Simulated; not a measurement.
# Al3InAs4: what the fields show

Input

```
crystal:
  lattice:
    - [1.9636946895, 1.1337396576, 12.8268]
    - [-1.9636946895, 1.1337396576, 12.8268]
    - [0.0, -2.2674793152, 12.8268]
  atoms:
    - { symbol: Al, position: [1.0, 0.0, 0.0] }
    - { symbol: Al, position: [0.25, 0.25, 0.25] }
    - { symbol: Al, position: [0.5, 0.5, 0.5] }
    - { symbol: In, position: [0.75, 0.75, 0.75] }
    - { symbol: As, position: [0.3125, 0.3125, 0.3125] }
    - { symbol: As, position: [0.5625, 0.5625, 0.5625] }
    - { symbol: As, position: [0.8125, 0.8125, 0.8125] }
    - { symbol: As, position: [0.0625, 0.0625, 0.0625] }
kpoints:
  mp_grid: { grid: [8, 8, 8] }
hamiltonian:
  xc: pbe
scf:
  occupations: { method: fermi_dirac, width: 0.02 }
relax:
  f_tol: 0.005
  cell: {}
output:
  write_density: true
  write_potential: true
  elf: true
  volumetric_format: npy
```

Command:

```sh
dft run input.yaml --threads 2 --pin off --max-ram 20275MiB --backend cpu --events-out ev --progress --plain --runs-dir out
```

Below, planes, directions and counts refer to the conventional cell (a = 4.13 Å, b = 4.13 Å, c = 40.52 Å, α = 90.00°, β = 90.00°, γ = 120.00°).

The fields are those of the relaxed geometry.

Space group R3m; started from the ordered alloy on zincblende lattice prototype, which need not be the ambient phase.

Method: DFT, PBE, plane waves, PAW.

In a PAW calculation such maps are meaningful between the atoms, not at the nuclei.

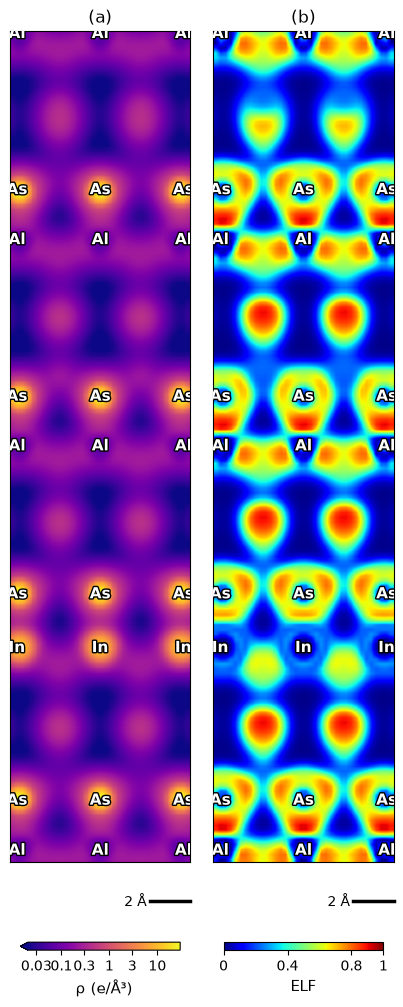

Figure 1. (a) valence pseudo-density; (b) electron localisation function on the (100) plane of the conventional cell.

What do the fields say about this system?

Atoms in the plane: Al, In and As.
Al–As (2.46 Å): ρ is about 0.47 e/Å³ halfway; the ELF peaks at about 0.90 between the atoms: a shared electron pair.
Al–As (2.48 Å): ρ at the midpoint is about 0.46 e/Å³; the ELF peaks at about 0.90 between the atoms, as expected for a shared electron pair.
In–As (2.67 Å): the density is about 0.39 e/Å³ at the midpoint; the ELF peaks at about 0.75 between the atoms.
Between the atoms the lowest density in this plane is 0.01 e/Å³.

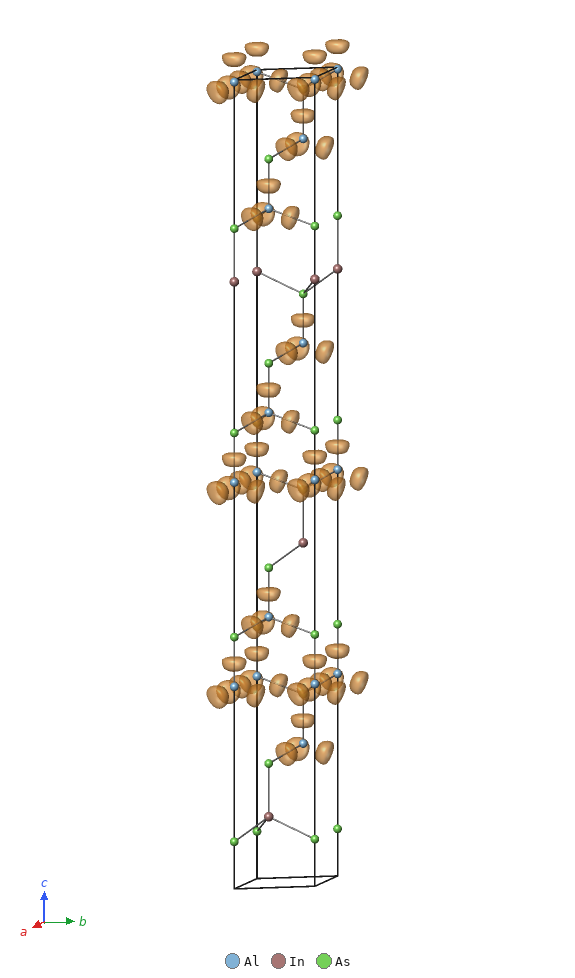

Figure 2. Isosurface of the electron localisation function at 0.8 (orange), seen slightly off an axis. Only the valence region is drawn (cores and ρ < 0.01 e/Å³ removed). Sticks mark near contacts.

Describe the localisation domains.

The surface consists of 36 regions between bonded Al–As atoms (shared pairs), counted in one cell of 24 atoms. Any copies at cell faces, edges or corners count once. Along the contacts the grid gives the following. In–As (2.60 Å): the ELF peaks at about 0.75 between the atoms.

Metal or insulator at this level of theory?

It is gapped, with a Kohn–Sham gap of 0.78 eV at the computed k-points (the band edges may lie off the mesh, which would make the gap smaller).

Run time: the PBE relaxation behind this (8 atoms in its input) took 2.5 min (wall time) on 2 threads of AMD EPYC 7R13 (Zen 3), with a peak memory of 0.99 GiB. The host was shared, so the time is rough. The program was a development build.
